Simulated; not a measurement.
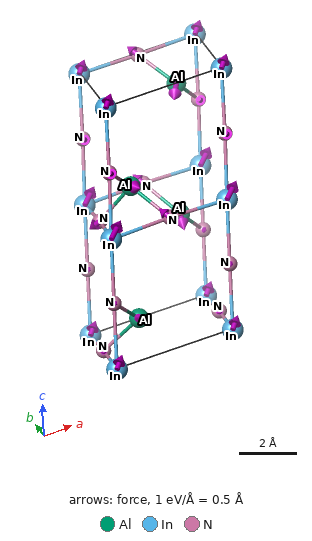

Starting geometry of solid Al2InN3 (built on the Li2GaCu3-166 type type) with the computed forces as purple arrows. Style: ball-and-stick. Shown: the cell of the calculation, slightly off an axis.

Case: shaken.

These are results of DFT, PBEsol, plane waves, PAW, not measurements. Settings: plane-wave cutoff 420 eV; k-point mesh 4 × 4 × 2; occupations fermi dirac; smearing width 0.05 eV; no spin polarisation; cell and atoms relaxed; force threshold 0.01 eV/Å; at most 120 steps.

Q: What follows when this structure is relaxed?

A: It isn't relaxed: the largest force vector, on an Al atom, is 1.95 eV/Å. The final displacements have little in common with the starting forces (cosine between the two patterns 0.13). The largest move relative to the cell is that of an In atom, 2.69 Å roughly along [−1 1 0]. Largest moves by element: In 2.69 Å, N 2.27 Å, Al 1.94 Å. The drawn cell changes as follows: a 4.651 → 5.311 Å (+14.2 %), b 4.634 → 3.174 Å (−31.5 %), c 9.336 → 10.090 Å (+8.1 %), α 77.8° → 93.0°, β 75.9° → 61.5°, γ 76.7° → 85.1°; the volume changes by −21.0 %. Among the contacts that change: In–N 6.100 → 2.195 Å, Al–N 4.387 → 1.923 Å, In–N 4.661 → 2.209 Å, In–N 4.625 → 2.191 Å. New near contacts form: Al–Al (4.65 → 2.67 Å), Al–N (3.72 → 1.99 Å), Al–N (3.76 → 1.88 Å), Al–N (3.78 → 1.88 Å). Near contacts open: Al–N (1.79 → 3.38 Å), Al–N (1.80 → 3.93 Å), Al–N (1.85 → 4.16 Å), In–N (2.29 → 3.13 Å). Bond angles that change, for instance: In–N–In 176.0° → 101.4°, N–In–N 176.0° → 101.4°, Al–N–Al 175.6° → 112.0°. The space group stays P1 (No. 1). The energy falls by 13.142 eV per cell of the calculation in 47 accepted moves (52 points after the start). The largest force component goes from 1.9 to 0.0021 eV/Å. The pressure goes from 0.17 to 0.01 GPa. The line search rejected the trial steps at points 33, 42 of the run, counted from 0. The SCF was repeated 3 times at an unchanged geometry on a basis and grid sized afresh for the cell, which shifted the energy by 0.351 eV per cell of the calculation at most.

The PBEsol relaxation behind this (12 atoms in its input) took 3.3 min of wall time on one NVIDIA H100 GPU, with 2 threads of AMD EPYC 7R13 (Zen 3). The host was shared, and the program was a development build.
